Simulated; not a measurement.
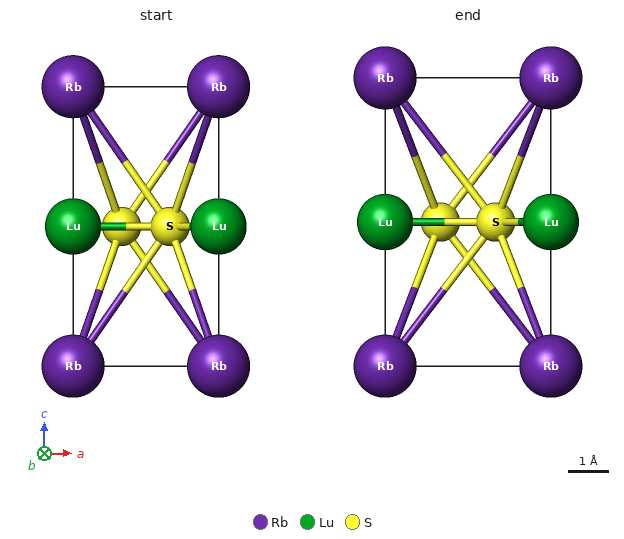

The structure of crystalline RbLuS$_{2}$ (a generated structure, set up in P6/mmm) (coarse preliminary run) before (left) and after (right) a relaxation, at one scale.

A ball-and-stick model of the cell of the calculation, seen along the b axis.

Level of theory: DFT PBE, scalar-relativistic, plane waves, PAW. (plane-wave cutoff 420 eV; k-point mesh 6 × 6 × 4; occupations gaussian; smearing width 0.1 eV; no spin polarisation; cell and atoms relaxed; force threshold 0.04 eV/Å; at most 70 steps)

Summarise the run.

The atoms keep their places relative to the cell (all moves are under 0.005 Å). The drawn cell changes as follows: a = b 4.217 → 4.806 Å (+14.0 %), c 7.014 → 7.235 Å (+3.2 %); the volume changes by +34.0 %. Among the contacts that change: S–S 2.435 → 2.775 Å, Lu–S 2.435 → 2.775 Å, Rb–S 4.269 → 4.559 Å, Lu–Rb 3.507 → 3.617 Å. The space group stays P6/mmm (No. 191). After 4 accepted moves (5 points after the start) the energy has fallen by 2.691 eV per cell of the calculation. All forces vanish by symmetry, so only the cell relaxes. The pressure goes from 23.19 to 0.24 GPa. The SCF was repeated once at an unchanged geometry on a basis and grid sized afresh for the cell, which shifted the energy by 10.8 meV per cell of the calculation at most. The run took 18 s on 1 thread of Intel(R) Xeon(R) 6975P-C (Granite Rapids) (shared host), peak memory 0.51 GiB.
